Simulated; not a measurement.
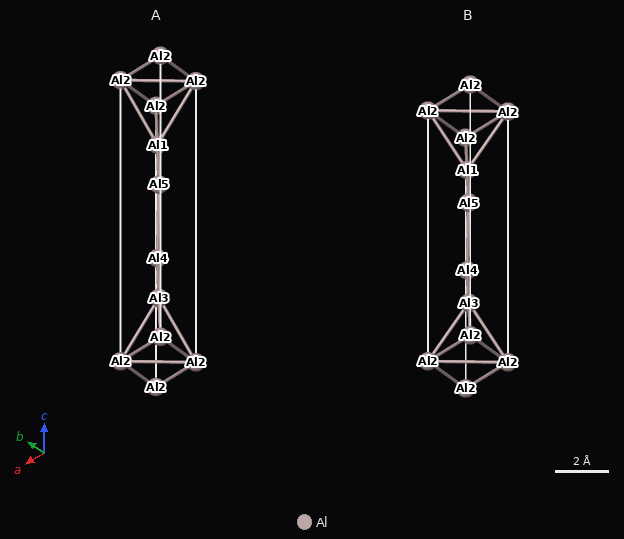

Two geometries of solid Al (a generated structure, set up in P-3m1), drawn at one scale. One is the start of a relaxation, the other its converged end. Style: ball-and-stick. Shown: the cell of the calculation, from a free direction.

Theory: DFT PBE, scalar-relativistic, plane waves, PAW. Set-up: plane-wave cutoff 420 eV; k-point mesh 12 × 12 × 4; occupations gaussian; smearing width 0.1 eV; no spin polarisation; cell and atoms relaxed; force threshold 0.01 eV/Å; at most 80 steps.

### Which geometry has the lower energy?

Structure A is the relaxed one. The largest moves relative to the cell, 0.020 Å, are those of Al1 and Al3. Al1 goes along +c. The drawn cell changes as follows: a = b 3.042 → 2.872 Å (−5.6 %), c 10.329 → 11.582 Å (+12.1 %); the volume changes by −0.1 %. Among the contacts that change: Al1–Al1 3.042 → 2.872 Å, Al4–Al5 2.712 → 2.872 Å, Al1–Al5 2.712 → 2.853 Å, Al1–Al2 2.712 → 2.833 Å. Among the angles between lasting bonds that change: Al1–Al5–Al4 99.3° → 109.2°, Al5–Al1–Al5 68.2° → 60.4°, Al2–Al1–Al5 111.8° → 119.3°. The space group stays P-3m1 (No. 164). Over 6 accepted moves (8 points after the start) the energy falls by 0.437 eV per cell of the calculation. The largest force component goes from 0.062 to 0.00028 eV/Å. The pressure goes from 3.48 to 0.01 GPa. At 2 points the geometry stayed and the basis and grid were re-selected for the new cell (energy shift of 6.8 meV per cell of the calculation at most each time).

Timing: the PBE cell relaxation behind this (5 atoms in its input) took 44 s of wall time on one thread of Arm Neoverse V1, with a peak memory of 0.37 GiB. Launch command: `dft run input.yaml --threads 1 --pin off --max-ram 2048MiB --backend cpu --events-out ev --progress --plain --runs-dir out`. The host was shared with other jobs. The program was a development build.
